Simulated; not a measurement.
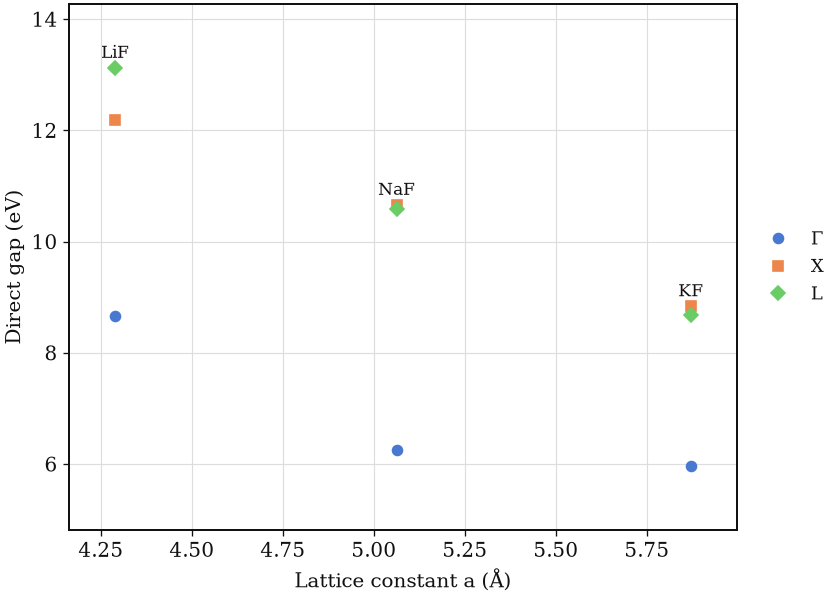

Direct gap at each named k point, for three zincblende crystals against the lattice constant, each in a cell relaxed with r2SCAN. All by the program with r2SCAN, without spin-orbit coupling, no moments; potentials: built-in PAW set.

Q: How does the value at Γ change from Li to K?

A: LiF 8.66, NaF 6.26 and KF 5.96 eV: it falls at each step to the heavier element.

| compound | a (Å) | k mesh | Γ (eV) | X (eV) | L (eV) | smallest gap found (eV) |
| --- | --- | --- | --- | --- | --- | --- |
| LiF | 4.289 | 10×10×10 | 8.66 | 12.19 | 13.13 | 8.66 |
| NaF | 5.063 | 8×8×8 | 6.26 | 10.66 | 10.59 | 6.26 |
| KF | 5.871 | 8×8×8 | 5.96 | 8.84 | 8.68 | 5.75 |

The PAW data sets were made with another functional. LDA, GGA and most meta-GGA functionals understate gaps. The usual form of LiF is rocksalt. The usual form of NaF is rocksalt. The usual form of KF is rocksalt. In KF the smallest gap is indirect or lies off these points.

Cost: 3 timed runs behind this (r2SCAN single point; inputs of 2 atoms) needed 1.7 to 3.1 s of wall time each, on 2 threads of Arm Neoverse V1 (where recorded). Some hosts were shared, so the times are rough. The program was a development build.
